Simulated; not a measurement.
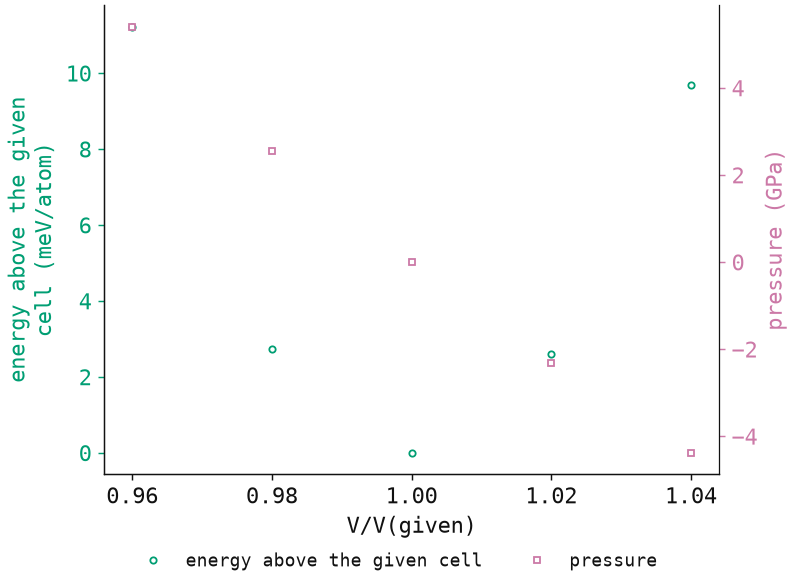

The plot gives the computed energy above the given cell and pressure against V/V(given) for BaCeO₃, space group Pm-3m (No. 221) (cell built by us, not taken from a database).

Structure:
```yaml
crystal:
  lattice:
    - [4.41428, 0.00000, 0.00000]
    - [0.00000, 4.41428, 0.00000]
    - [0.00000, 0.00000, 4.41428]
  atoms:
    - { symbol: Ba, position: [0.00000, 0.00000, 0.00000] }
    - { symbol: Ce, position: [0.50000, 0.50000, 0.50000] }
    - { symbol: O, position: [0.00000, 0.50000, 0.50000] }
    - { symbol: O, position: [0.50000, 0.50000, 0.00000] }
    - { symbol: O, position: [0.50000, 0.00000, 0.50000] }
```

Method: plane-wave density functional theory, PAW datasets, Gaussian smearing 0.05 eV: equation of state, the given zero-pressure cell scaled in volume with shape and atoms relaxed (as far as symmetry leaves them free). Level: PBEsol, no spin polarisation. The state reached is without moments.

- exact exchange fraction: 0
- fraction rule: fixed
- exchange screening: 0 1/Å
- wave cutoff: 420 eV
- k mesh: 6×6×6

V(given) is 17.20 Å³/atom.

**At which V/V(given) is the energy above the given cell least?**

The lowest computed point is at V/V(given) 1.00 (0.00 meV/atom), and no other minimum shows among the points.

**What does the pressure do across the range?**

It falls from 5.41 GPa at V/V(given) 0.96 to −4.38 GPa at 1.04, and changes sign near 1.00.

**What does the calculation give for the bulk modulus?**

121 GPa.

**What does the calculation give for the bulk modulus pressure slope?**

4.99.

Keep in mind: no spin-orbit coupling, which matters for these elements.

Time and hardware: 5 of the runs behind this (PBEsol single point; inputs of 5 atoms) took 0.76 to 0.78 s of wall time each (median 0.77 s), on 8 threads of Arm Neoverse V1. Launch command: `dft run input.yaml --threads 8 --pin off --max-ram 12288MiB --backend cpu --events-out ev --progress --plain --runs-dir out`. The hosts were shared, and the program was a development build.
